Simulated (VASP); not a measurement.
ZrBr$_{3}$: geometry relaxation (part 2 of 2)

Continued. System: ZrBr$_{3}$ (4 atoms in the cell). Method: Kohn-Sham DFT of a periodic cell, PBE, VASP PAW PBE potentials, recommended, no spin polarisation (VASP 6.6.1); cutoff 520 eV, 4×4×4 k-mesh, Gaussian smearing of 0.15 eV. The structure was made by a generator; it need not be a known phase.

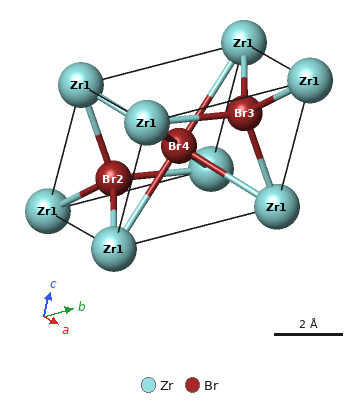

**Figure 1.** The geometry at step 1 of the log (ball-and-stick view of the cell of the calculation, seen slightly off an axis; atoms are numbered from 1 in the order of the input).

Parts of OUTCAR, continued
```
 k-point     6 :      -0.2500    0.2500    0.0000
  band No.  band energies     occupation
      1     -47.6881      2.00000
      2     -25.5737      2.00000
      3     -25.5731      2.00000
      4     -25.5725      2.00000
      5     -11.6749      2.00000
      6     -11.3969      2.00000
      7     -10.3533      2.00000
      8      -1.1575      2.00000
      9      -0.5954      2.00000
     10      -0.3874      2.00000
     11      -0.0750      2.00000
     12       0.0625      2.00000
     13       0.9874      2.00000
     14       2.0853      2.00000
     15       2.1886      2.00000
     16       2.5153      2.00000
     17       3.8533      0.78033
     18       4.2240      0.00016
     19       4.2401      0.00009
     20       4.3266      0.00000

 k-point     7 :       0.5000    0.5000    0.0000
  band No.  band energies     occupation
      1     -47.6881      2.00000
      2     -25.5744      2.00000
      3     -25.5729      2.00000
      4     -25.5729      2.00000
      5     -11.5612      2.00000
      6     -11.3970      2.00000
      7     -10.4910      2.00000
      8      -1.1808      2.00000
      9      -1.1808      2.00000
     10      -0.9579      2.00000
     11       0.8826      2.00000
     12       0.8826      2.00000
     13       1.3530      2.00000
     14       1.4343      2.00000
     15       2.6826      2.00000
     16       2.6826      2.00000
     17       3.6502      1.89810
     18       3.7351      1.59646
     19       3.8166      1.05381
     20       4.3991      0.00000

 k-point     8 :      -0.2500    0.5000    0.2500
  band No.  band energies     occupation
      1     -47.6881      2.00000
      2     -25.5736      2.00000
      3     -25.5736      2.00000
      4     -25.5729      2.00000
      5     -11.4809      2.00000
      6     -11.4809      2.00000
      7     -10.4887      2.00000
      8      -1.6109      2.00000
      9      -0.4357      2.00000
     10      -0.4356      2.00000
     11      -0.3844      2.00000
     12       0.9657      2.00000
     13       1.3190      2.00000
     14       2.1837      2.00000
     15       2.1837      2.00000
     16       2.2075      2.00000
     17       3.8391      0.88484
     18       4.2226      0.00017
     19       4.2614      0.00004
     20       4.4522      0.00000

------------------------ aborting loop because EDIFF is reached ----------------------------------------

  FORCE on cell =-STRESS in cart. coord.  units (eV):
  Direction    XX          YY          ZZ          XY          YZ          ZX
  --------------------------------------------------------------------------------------
  -------------------------------------------------------------------------------------
  Total       -5.8031800     -5.8031800     -5.8031800      0.0000000      0.0000000      0.0000000
  in kB      -80.1369903    -80.1369903    -80.1369903      0.0000000      0.0000000      0.0000000
  external PRESSURE =     -80.1369903 kB  Pullay stress =       0.0000000 kB

 VOLUME and BASIS-vectors are now :
 -----------------------------------------------------------------------------
  energy-cutoff  :      520.00
  volume of cell :      116.02
      direct lattice vectors                 reciprocal lattice vectors
     0.000000000  3.871130980  3.871130980    -0.129161220  0.129161220  0.129161220
     3.871130980  0.000000000  3.871130980     0.129161220 -0.129161220  0.129161220
     3.871130980  3.871130980  0.000000000     0.129161220  0.129161220 -0.129161220

 POSITION                                       TOTAL-FORCE (eV/Angst)
 -----------------------------------------------------------------------------------
      0.00000      0.00000      0.00000         0.000000      0.000000     -0.000000
      1.93557      1.93557      1.93557         0.000000      0.000000      0.000000
      5.80670      5.80670      5.80670        -0.000000     -0.000000     -0.000000
      3.87113      3.87113      3.87113         0.000000      0.000000     -0.000000
 -----------------------------------------------------------------------------------
    total drift:                                0.000000     -0.000000      0.000000

  FREE ENERGIE OF THE ION-ELECTRON SYSTEM (eV)
  ---------------------------------------------------
  free  energy   TOTEN  =       -14.3608745992 eV

  energy  without entropy=      -14.2836253656  energy(sigma->0) =      -14.32224998

--------------------------------------- Ionic step        2  -------------------------------------------

 number of electron      33.0000009 magnetization

------------------------ aborting loop because EDIFF is reached ----------------------------------------

  FORCE on cell =-STRESS in cart. coord.  units (eV):
  Direction    XX          YY          ZZ          XY          YZ          ZX
  --------------------------------------------------------------------------------------
  -------------------------------------------------------------------------------------
  Total       -0.7401064     -0.7401064     -0.7401064      0.0000000     -0.0000000      0.0000000
  in kB      -12.7056998    -12.7056998    -12.7056998      0.0000000     -0.0000000      0.0000000
  external PRESSURE =     -12.7056998 kB  Pullay stress =       0.0000000 kB

 VOLUME and BASIS-vectors are now :
 -----------------------------------------------------------------------------
  energy-cutoff  :      520.00
  volume of cell :       93.33
      direct lattice vectors                 reciprocal lattice vectors
     0.000000000  3.600189745  3.600189745    -0.138881569  0.138881569  0.138881569
     3.600189745 -0.000000000  3.600189745     0.138881569 -0.138881569  0.138881569
     3.600189745  3.600189745  0.000000000     0.138881569  0.138881569 -0.138881569

 POSITION                                       TOTAL-FORCE (eV/Angst)
 -----------------------------------------------------------------------------------
      3.60019     -0.00000      3.60019         0.000000      0.000000      0.000000
      1.80009      1.80009      1.80009        -0.000000     -0.000000     -0.000000
      5.40028      5.40028      5.40028         0.000000      0.000000     -0.000000
      3.60019      3.60019      3.60019         0.000000      0.000000      0.000000
 -----------------------------------------------------------------------------------
    total drift:                                0.000000     -0.000000      0.000000

  FREE ENERGIE OF THE ION-ELECTRON SYSTEM (eV)
  ---------------------------------------------------
  free  energy   TOTEN  =       -15.1313247189 eV

  energy  without entropy=      -15.0805812743  energy(sigma->0) =      -15.10595300

--------------------------------------- Ionic step        3  -------------------------------------------

 number of electron      33.0000010 magnetization

 Free energy of the ion-electron system (eV)
  ---------------------------------------------------
  ext. energy  EPLUGINS =         0.00000000
  ---------------------------------------------------
  free energy    TOTEN  =       -15.14007563 eV

  energy without entropy =      -15.09291008  energy(sigma->0) =      -15.11649286

 E-fermi :   6.5873     XC(G=0): -10.2685     alpha+bet :-10.9521

 val. band max:        6.5811470980   @ k =  -0.2500   0.5000   0.2500
 cond. band min:       6.6720567833   @ k =  -0.2500   0.2500   0.0000
 fundamental gap:      0.0909096853
 Fermi energy:         6.5872997045

 k-point     1 :       0.0000    0.0000    0.0000
  band No.  band energies     occupation
      1     -44.6248      2.00000
      2     -22.5483      2.00000
      3     -22.5483      2.00000
      4     -22.5483      2.00000
      5     -10.9160      2.00000
      6      -9.2493      2.00000
      7      -7.9152      2.00000
      8       0.6802      2.00000
      9       0.6802      2.00000
     10       0.6802      2.00000
     11       1.8153      2.00000
     12       1.8153      2.00000
     13       1.8153      2.00000
     14       4.1567      2.00000
     15       4.1567      2.00000
     16       4.1567      2.00000
     17       5.7986      2.00000
     18       5.7986      2.00000
     19       8.1018      0.00000
     20       8.3195      0.00000

 k-point     2 :       0.2500    0.0000    0.0000
  band No.  band energies     occupation
      1     -44.6247      2.00000
      2     -22.5537      2.00000
      3     -22.5489      2.00000
      4     -22.5489      2.00000
      5     -10.6254      2.00000
      6      -9.4248      2.00000
      7      -8.1736      2.00000
      8       0.5640      2.00000
      9       0.5805      2.00000
     10       0.5805      2.00000
     11       1.7977      2.00000
     12       1.7977      2.00000
     13       2.4199      2.00000
     14       3.8948      2.00000
     15       4.0987      2.00000
     16       4.0987      2.00000
     17       6.5322      1.39670
     18       6.5322      1.39669
     19       7.6488      0.00000
     20       8.3955      0.00000

 k-point     3 :       0.5000    0.0000    0.0000
  band No.  band energies     occupation
      1     -44.6246      2.00000
      2     -22.5591      2.00000
      3     -22.5495      2.00000
      4     -22.5495      2.00000
      5     -10.0557      2.00000
      6      -9.8542      2.00000
      7      -8.4504      2.00000
      8       0.4491      2.00000
      9       0.4491      2.00000
     10       0.5218      2.00000
     11       1.8777      2.00000
     12       1.8777      2.00000
     13       2.4082      2.00000
     14       4.0296      2.00000
     15       4.0296      2.00000
     16       4.7960      2.00000
     17       6.9396      0.00090
     18       7.2472      0.00000
     19       7.2539      0.00000
     20       8.2208      0.00000

 k-point     4 :       0.2500    0.2500    0.0000
  band No.  band energies     occupation
      1     -44.6247      2.00000
      2     -22.5540      2.00000
      3     -22.5498      2.00000
      4     -22.5498      2.00000
      5     -10.5330      2.00000
      6      -9.4420      2.00000
      7      -8.2915      2.00000
      8       0.1143      2.00000
      9       0.1143      2.00000
     10       1.1943      2.00000
     11       1.8495      2.00000
     12       2.7270      2.00000
     13       2.7270      2.00000
     14       3.0288      2.00000
     15       4.1412      2.00000
     16       4.1412      2.00000
     17       6.0685      2.00000
     18       7.0218      0.00004
     19       7.8907      0.00000
     20       8.1889      0.00000

 k-point     5 :       0.5000    0.2500    0.0000
  band No.  band energies     occupation
      1     -44.6246      2.00000
      2     -22.5575      2.00000
      3     -22.5523      2.00000
      4     -22.5504      2.00000
      5     -10.0390      2.00000
      6      -9.6941      2.00000
      7      -8.6682      2.00000
      8      -0.1447      2.00000
      9       0.0860      2.00000
     10       1.0536      2.00000
     11       1.9011      2.00000
     12       2.4292      2.00000
     13       2.7129      2.00000
     14       4.2655      2.00000
     15       4.4432      2.00000
     16       4.7235      2.00000
     17       6.8007      0.04423
     18       6.8394      0.01748
     19       7.0844      0.00000
     20       7.6764      0.00000

 k-point     6 :      -0.2500    0.2500    0.0000
  band No.  band energies     occupation
      1     -44.6246      2.00000
      2     -22.5559      2.00000
      3     -22.5526      2.00000
      4     -22.5495      2.00000
      5     -10.2258      2.00000
      6      -9.6161      2.00000
      7      -8.5191      2.00000
      8      -0.0131      2.00000
      9       0.5742      2.00000
     10       0.9563      2.00000
     11       1.5828      2.00000
     12       1.6218      2.00000
     13       2.9950      2.00000
     14       4.1870      2.00000
     15       4.3509      2.00000
     16       4.8565      2.00000
     17       6.6721      0.42423
     18       7.2501      0.00000
     19       7.3118      0.00000
     20       7.3756      0.00000

 k-point     7 :       0.5000    0.5000    0.0000
  band No.  band energies     occupation
      1     -44.6246      2.00000
      2     -22.5595      2.00000
      3     -22.5514      2.00000
      4     -22.5514      2.00000
      5      -9.9207      2.00000
      6      -9.6184      2.00000
      7      -8.8994      2.00000
      8      -0.1474      2.00000
      9      -0.1474      2.00000
     10       0.4757      2.00000
     11       2.8234      2.00000
     12       2.8234      2.00000
     13       3.2323      2.00000
     14       3.6604      2.00000
     15       5.0679      2.00000
     16       5.0679      2.00000
     17       6.2547      1.99829
     18       6.3857      1.94270
     19       6.6916      0.32550
     20       7.4132      0.00000

 k-point     8 :      -0.2500    0.5000    0.2500
  band No.  band energies     occupation
      1     -44.6246      2.00000
      2     -22.5554      2.00000
      3     -22.5554      2.00000
      4     -22.5514      2.00000
      5      -9.7759      2.00000
      6      -9.7759      2.00000
      7      -8.8902      2.00000
      8      -0.6711      2.00000
      9       0.8992      2.00000
     10       0.8992      2.00000
     11       1.2333      2.00000
     12       2.9573      2.00000
     13       3.4584      2.00000
     14       4.2773      2.00000
     15       4.4044      2.00000
     16       4.4044      2.00000
     17       6.5811      1.04626
     18       7.0579      0.00001
     19       7.3175      0.00000
     20       7.3478      0.00000

------------------------ aborting loop because EDIFF is reached ----------------------------------------

  FORCE on cell =-STRESS in cart. coord.  units (eV):
  Direction    XX          YY          ZZ          XY          YZ          ZX
  --------------------------------------------------------------------------------------
  -------------------------------------------------------------------------------------
  Total       -0.0345801     -0.0345801     -0.0345801     -0.0000000     -0.0000000      0.0000000
  in kB       -0.6067583     -0.6067583     -0.6067583     -0.0000000     -0.0000000      0.0000000
  external PRESSURE =      -0.6067583 kB  Pullay stress =       0.0000000 kB

 VOLUME and BASIS-vectors are now :
 -----------------------------------------------------------------------------
  energy-cutoff  :      520.00
  volume of cell :       91.31
      direct lattice vectors                 reciprocal lattice vectors
     0.000000000  3.574076699  3.574076699    -0.139896270  0.139896270  0.139896270
     3.574076699 -0.000000000  3.574076699     0.139896270 -0.139896270  0.139896270
     3.574076699  3.574076699  0.000000000     0.139896270  0.139896270 -0.139896270

 POSITION                                       TOTAL-FORCE (eV/Angst)
 -----------------------------------------------------------------------------------
      0.00000      0.00000      0.00000        -0.000000      0.000000     -0.000000
      1.78704      1.78704      1.78704        -0.000000      0.000000      0.000000
      5.36112      5.36112      5.36112         0.000000     -0.000000     -0.000000
      3.57408      3.57408      3.57408        -0.000000      0.000000     -0.000000
 -----------------------------------------------------------------------------------
    total drift:                                0.000000     -0.000000      0.000000

  FREE ENERGIE OF THE ION-ELECTRON SYSTEM (eV)
  ---------------------------------------------------
  free  energy   TOTEN  =       -15.1400756316 eV

  energy  without entropy=      -15.0929100823  energy(sigma->0) =      -15.11649286

 reached required accuracy - stopping structural energy minimisation
```

CONTCAR
```
ZrBr3
   1.00000000000000
     0.0000000000000000    3.5740766989461439    3.5740766989461439
     3.5740766989461439   -0.0000000000000000    3.5740766989461439
     3.5740766989461439    3.5740766989461439    0.0000000000000000
  Zr              Br
     1     3
Direct
     0.0000000000000000    0.0000000000000000    0.0000000000000000
     0.2500000000000000    0.2500000000000000    0.2500000000000000
     0.7500000000000000    0.7500000000000000    0.7500000000000000
     0.5000000000000000    0.5000000000000000    0.5000000000000000

  0.00000000E+00  0.00000000E+00  0.00000000E+00
  0.00000000E+00  0.00000000E+00  0.00000000E+00
  0.00000000E+00  0.00000000E+00  0.00000000E+00
  0.00000000E+00  0.00000000E+00  0.00000000E+00
```

Trajectory as extended XYZ (Å, eV, eV/Å), 3 frames, from step=0 to step=2
```
4
Lattice="0.0000 3.8711 3.8711 3.8711 0.0000 3.8711 3.8711 3.8711 0.0000" Properties=species:S:1:pos:R:3:forces:R:3 step=0 energy=-14.36087
Zr    0.0000    0.0000    0.0000    0.0000   0.0000   0.0000
Br    1.9356    1.9356    1.9356    0.0000   0.0000   0.0000
Br    5.8067    5.8067    5.8067    0.0000   0.0000   0.0000
Br    3.8711    3.8711    3.8711    0.0000   0.0000   0.0000
4
Lattice="0.0000 3.6002 3.6002 3.6002 -0.0000 3.6002 3.6002 3.6002 0.0000" Properties=species:S:1:pos:R:3:forces:R:3 step=1 energy=-15.13132
Zr    3.6002    0.0000    3.6002    0.0000   0.0000   0.0000
Br    1.8001    1.8001    1.8001    0.0000   0.0000   0.0000
Br    5.4003    5.4003    5.4003    0.0000   0.0000   0.0000
Br    3.6002    3.6002    3.6002    0.0000   0.0000   0.0000
4
Lattice="0.0000 3.5741 3.5741 3.5741 -0.0000 3.5741 3.5741 3.5741 0.0000" Properties=species:S:1:pos:R:3:forces:R:3 step=2 energy=-15.14008
Zr    0.0000    0.0000    0.0000    0.0000   0.0000   0.0000
Br    1.7870    1.7870    1.7870    0.0000   0.0000   0.0000
Br    5.3611    5.3611    5.3611    0.0000   0.0000   0.0000
Br    3.5741    3.5741    3.5741    0.0000   0.0000   0.0000
```

The run was set up as follows.

INCAR
```
PREC     = Normal         # precision mode
ENCUT    = 520            # plane-wave cutoff, eV
EDIFF    = 1E-4           # SCF threshold, eV
ISMEAR   = 0              # smearing method
SIGMA    = 0.15           # smearing width, eV
LREAL    = False          # projectors in reciprocal space
LASPH    = True           # aspherical terms in the spheres
NELM     = 60             # most SCF steps
ALGO     = Fast           # electronic algorithm
ISIF     = 3              # what is computed and relaxed
LWAVE    = False          # write WAVECAR
LCHARG   = False          # write CHGCAR
GGA      = PE             # functional
IBRION   = 2              # ionic algorithm
NSW      = 24             # ionic steps
EDIFFG   = -0.08          # ionic threshold
```

KPOINTS
```
Automatic mesh
0
Gamma
  4 4 4
```

POSCAR
```
ZrBr3
1.0
    0.0000000000      3.8711309800      3.8711309800
    3.8711309800      0.0000000000      3.8711309800
    3.8711309800      3.8711309800      0.0000000000
Zr Br
1 3
Direct
    0.0000000000      0.0000000000      0.0000000000
    0.2500000000      0.2500000000      0.2500000000
    0.7500000000      0.7500000000      0.7500000000
    0.5000000000      0.5000000000      0.5000000000
```

Launch command:
```bash
cat potpaw_PBE.64/Zr_sv/POTCAR potpaw_PBE.64/Br/POTCAR > POTCAR
mpirun -np 1 vasp_std > vasp.out
```

Summary

| quantity | value |
| --- | --- |
| outcome | converged |
| space group (tolerance 0.01 Å) | Fm-3m (225) |
| electrons treated | 33 |
| free energy | −15.1401 eV |
| Fermi energy | 6.587 eV |
| gap on the k-point mesh | none (metallic) |
| pressure | −0.06 GPa |
| final volume | 91.31 Å³ |
| largest force (length of the vector) at the end | under 0.001 eV/Å |
| final cell | a = 5.055 Å, b = 5.055 Å, c = 5.055 Å, α = 60.00°, β = 60.00°, γ = 60.00° |
| hardware | 1 thread of Intel Xeon @ 2.50GHz (Skylake/Cascade Lake), 64 GiB of memory available, shared host |
| wall time | 53 s |
| peak memory | 0.19 GiB |

The cell holds an odd number of electrons but the run has no spin polarisation. The volume changed by more than 5 % on the plane waves of the start, so the result carries a basis error; a second relaxation from the end is advised.
